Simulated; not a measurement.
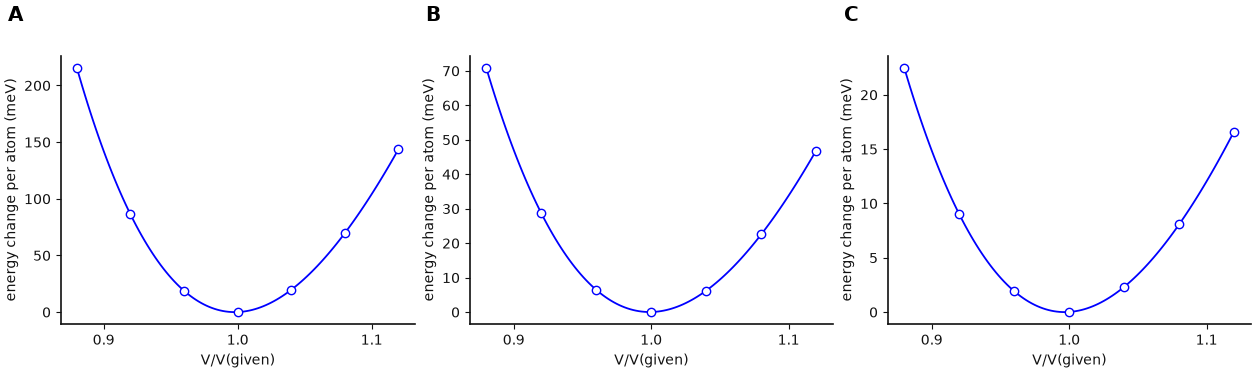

Each panel shows the energy change per atom against V/V(given) for one of these solids: Al, P6_3/mmc (No. 194), 16.8 Å³/atom; Mg, Fd-3m (No. 227), 41.9 Å³/atom; Ru, Im-3m (No. 229), 14.4 Å³/atom.

Method: plane-wave DFT, scalar-relativistic PAW made under PBE with cores redone for the functional, no dispersion; the given relaxed cell is scaled uniformly, energy at zero smearing counts from the unscaled cell, pressure at the given Fermi-Dirac smearing is positive in compression. Level: revPBE, no spin polarisation.

**Match the panels to the solids.**

A is Ru (energy change per atom from 0 meV to 216 meV, V0 14.38 Å³/atom, B0 269 GPa); B is Al (energy change per atom from 0.00 meV to 70.85 meV, V0 16.78 Å³/atom, B0 75.4 GPa); C is Mg (energy change per atom from 0.00 meV to 22.47 meV, V0 41.77 Å³/atom, B0 10.2 GPa).

Timing: 21 timed runs behind this (revPBE equation of state) took 0.86 to 2.9 s of wall time each (median 1 s), on 2 threads of Arm Neoverse V1 (where recorded). Some hosts were shared, and the program was a development build.
